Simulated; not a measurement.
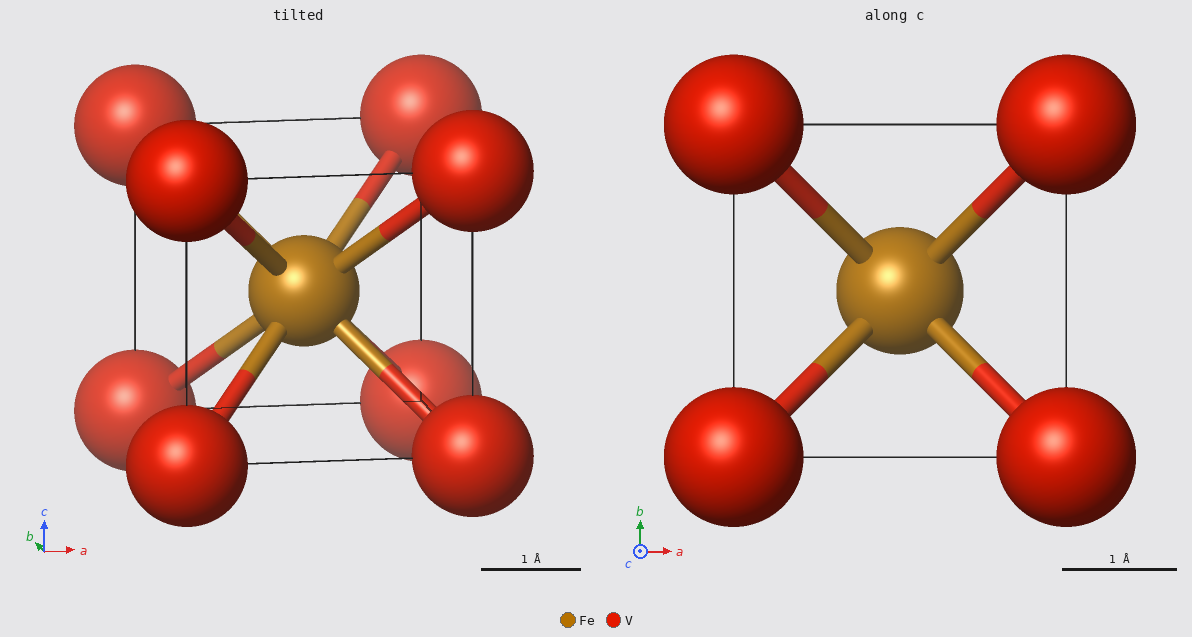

We look at a ball-and-stick model of the crystal slightly off an axis and along the c axis. The parallelepiped is the conventional unit cell. Cell: a = 2.94 Å, b = 2.94 Å, c = 2.94 Å, α = 90.00°, β = 90.00°, γ = 90.00°.

The geometry is that of a generated cell, made by putting these elements into a known structure type (the compound may or may not exist in this form), without relaxation. The program was used for an electronic-structure calculation on it.

Question: Caption:

Answer: The solid is VFe. Its lattice is primitive cubic, its space group Pm-3m (No. 221). Among the common structure types it is caesium chloride (CsCl, B2) type. Cell content: 1 V, 1 Fe, that is 1 formula unit. Fe bonds to eight V in a cubic arrangement at about 2.5 Å. Each V has eight Fe in a cubic arrangement at about 2.5 Å. Some metal-metal contacts may not be counted. The bonds build a three-dimensional framework.

Run with DFT, PAW plane waves, HSE06 and these settings: 420 eV cutoff, a 6×6×6 sampling of the Brillouin zone, Fermi-Dirac smearing of 0.1 eV, collinear spins.

Question: Which atoms carry magnetic moments in this run, and how do they order?

Answer: The state reached is ferrimagnetic. Sizes: V 1.8 μB and Fe 3.2 μB; net moment 0.9 μB in the run's cell of 2 atoms.

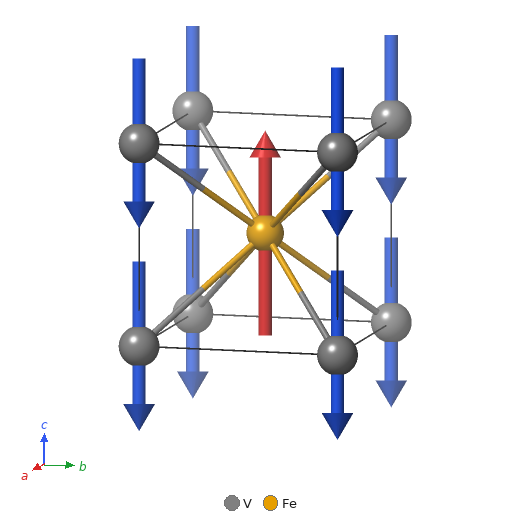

Site moments above 0.25 μB as arrows, small induced ones on non-metal atoms left out (red along the largest or up, blue against, purple across). The run's cell of 2 atoms is drawn.

Question: Is it conducting or gapped at this level?

Answer: No gap: in this calculation bands cross the Fermi level.

Question: List the Bader charges.

Answer: V +0.66 e; Fe -0.66 e.

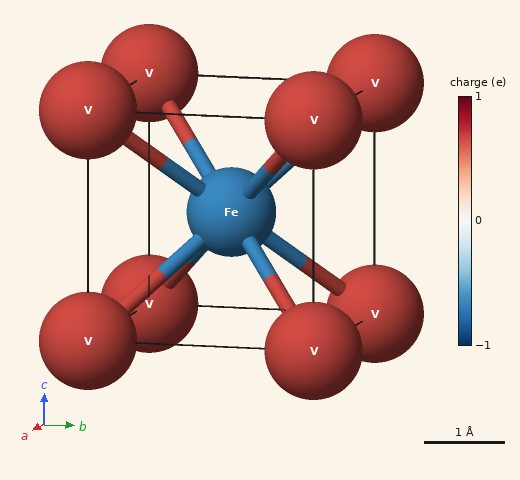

The atoms coloured by those charges. The run's cell of 2 atoms is drawn.

Question: Is the structure relaxed at this level of theory?

Answer: No. All forces vanish to within 0.01 eV/Å. The pressure is 13.2 GPa, so the cell would expand.

Cost: the run behind this (2 atoms in its input) took 88 s on 2 threads (processor not recorded). The program was a development build.
